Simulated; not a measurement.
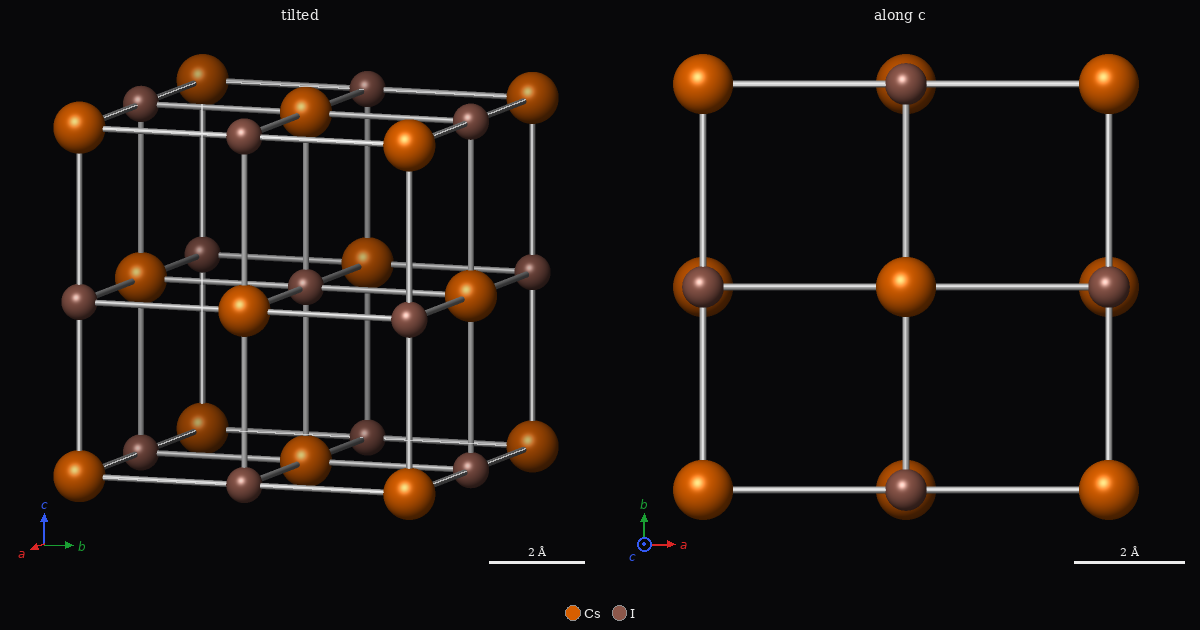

A ball-and-stick rendering, viewed slightly off an axis and along the c axis. The edges of the conventional unit cell are marked. Cell: a = 7.42 Å, b = 7.42 Å, c = 7.42 Å, α = 90.00°, β = 90.00°, γ = 90.00°.

The model is a generated cell, made by putting these elements into a known structure type (the compound may or may not exist in this form); its atoms and cell weren't optimised. It was run through an electronic-structure code as a DFT input.

> What can be read from this drawing?

The material is CsI. It belongs to space group Fm-3m (No. 225) and has a face-centred cubic lattice. Prototype: rock salt (NaCl type). It has 8 atoms to the cell (4 Cs, 4 I). Each Cs atom is coordinated by six I in an octahedral arrangement at about 3.7 Å. Each I atom has six Cs in an octahedral arrangement at about 3.7 Å around it. The bonds build a three-dimensional framework.

Electronic-structure method: DFT, PAW plane waves, r2SCAN. Parameters: plane waves up to 500 eV, k-points about 0.24 Å⁻¹ apart, Gaussian smearing of 0.014 eV, no spin polarisation.

> Metal or not?

An insulator at this level, with a gap of 4.64 eV on the k-mesh.

> What are the atomic charges by Bader's partition?

Cs +0.80 e; I -0.80 e.

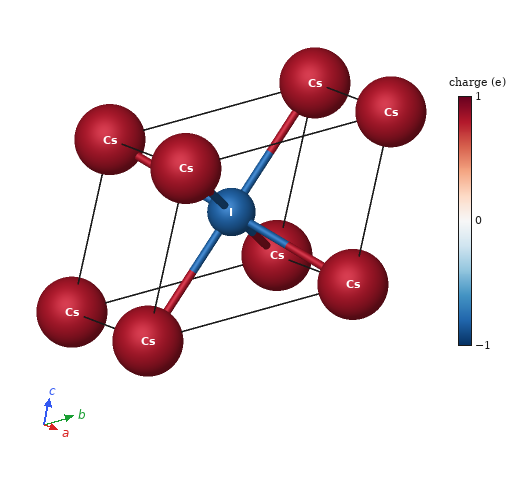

The atoms coloured by those charges. The run's cell of 2 atoms is drawn, so axes and origin can differ from the first picture.

> Are forces and stress small enough to call this relaxed?

No. All forces vanish to within 0.01 eV/Å. The pressure is 2.0 GPa, so the cell would expand.

Timing: the run behind this (2 atoms in its input) needed 19 s on one thread (processor not recorded). The program was a development build.
